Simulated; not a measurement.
Hg (Fd-3m, No. 227): the geometry given to an electronic-structure calculation, possibly off equilibrium; the starting structure was generated, so it need not be a known form of this composition.

```cif
data_structure
_symmetry_space_group_name_H-M 'Fd-3m:1'
_symmetry_Int_Tables_number 227
_cell_length_a 7.5306
_cell_length_b 7.5306
_cell_length_c 7.5306
_cell_angle_alpha 90.000
_cell_angle_beta 90.000
_cell_angle_gamma 90.000
_cell_volume 427.05
loop_
_atom_site_label
_atom_site_type_symbol
_atom_site_symmetry_multiplicity
_atom_site_Wyckoff_symbol
_atom_site_fract_x
_atom_site_fract_y
_atom_site_fract_z
_atom_site_occupancy
Hg1 Hg 8 b 0.25000 0.25000 0.75000 1
```

What will a dark-field STEM-like image along [001] show? Simulated incoherent Z contrast: every atom adds Z^1.7 spread by a probe of 1.30 Å full width; channelling and multiple scattering are left out. A slight drift and the speckle of an amorphous layer were added.

Answer. The columns repeat on a square net with a repeat of 2.66 Å (plane group p4mm). All columns are alike (Hg). The shortest distance between visible columns is 2.66 Å in projection. Along the beam the structure repeats every 7.53 Å (by the cell; the image doesn't show it).

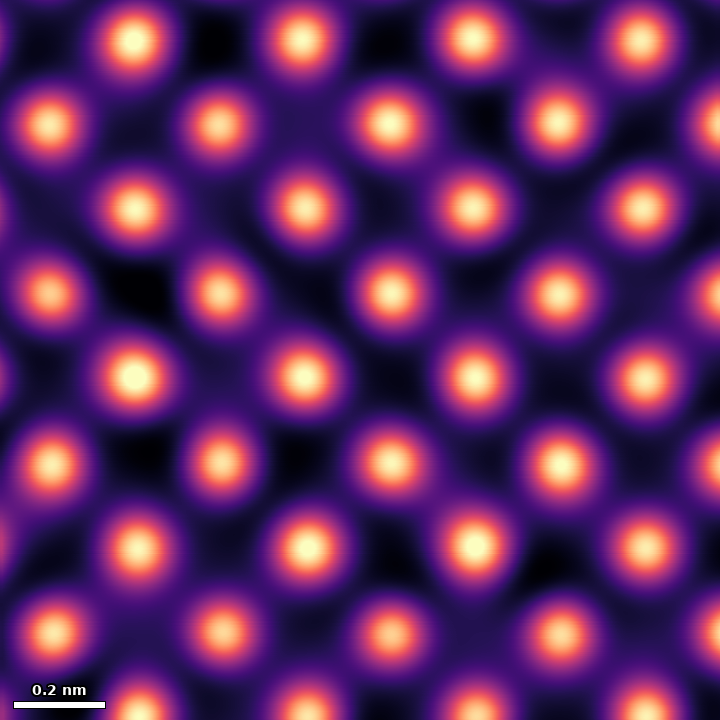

The simulated image.

Cost: the calculation behind this (2 atoms in its input) took 11 s (wall time) on one thread of Intel Xeon Platinum 8259CL (Skylake/Cascade Lake). Command: `dft run input.yaml --threads 1 --pin off --max-ram 3584MiB --backend cpu --events-out ev --progress --plain --runs-dir out`. The host was shared, and the program was a development build.
